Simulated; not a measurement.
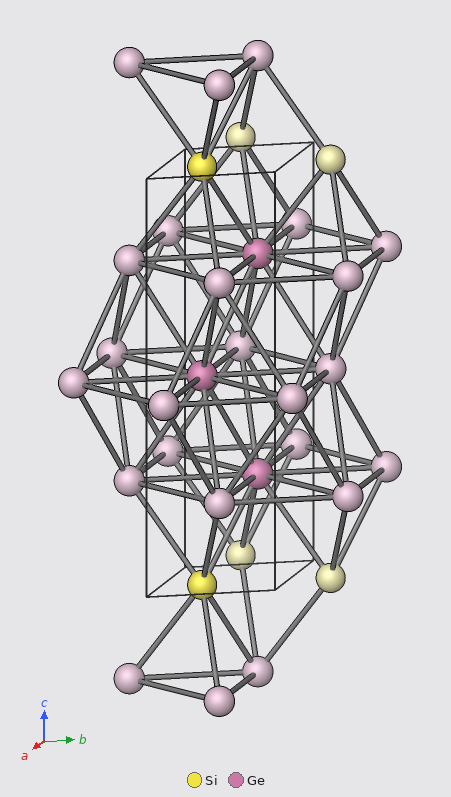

The crystal in a ball-and-stick representation, seen slightly off an axis. The frame is the conventional unit cell; atoms at its boundary are shown with their periodic copies. Outside the box, the atoms bonded to those within are drawn, in fainter colours.

SiGe$_{3}$, space group P-6m2 (No. 187), a = 2.96 Å, b = 2.96 Å, c = 9.64 Å, α = 90.00°, β = 90.00°, γ = 120.00°.

Setup: DFT PBE, scalar-relativistic, plane waves, PAW; a cutoff energy of 420 eV, k-point mesh 18×18×6, Gaussian smearing of 0.1 eV, no spin polarisation.

> Is it conducting or gapped at this level?

No gap: in this calculation bands cross the Fermi level.

> How far is the cell from zero pressure?

The computed pressure is 0.0 GPa, close to zero.

Provenance: a structure type filled with these elements by a generator (whether the compound takes this form wasn't checked). Earlier steps of the study, as a rule a relaxation of our own, may have changed the cell and positions, so they can lie some per cent off the listed ones. It went into a calculation with the program.

Time and hardware: the PBE single point behind this (4 atoms in its input) needed 2.6 min of wall time on one thread of Intel Xeon at 2.5 GHz (Skylake/Cascade Lake), with a peak memory of 0.67 GiB. The host was shared with other jobs. The program was a development build.
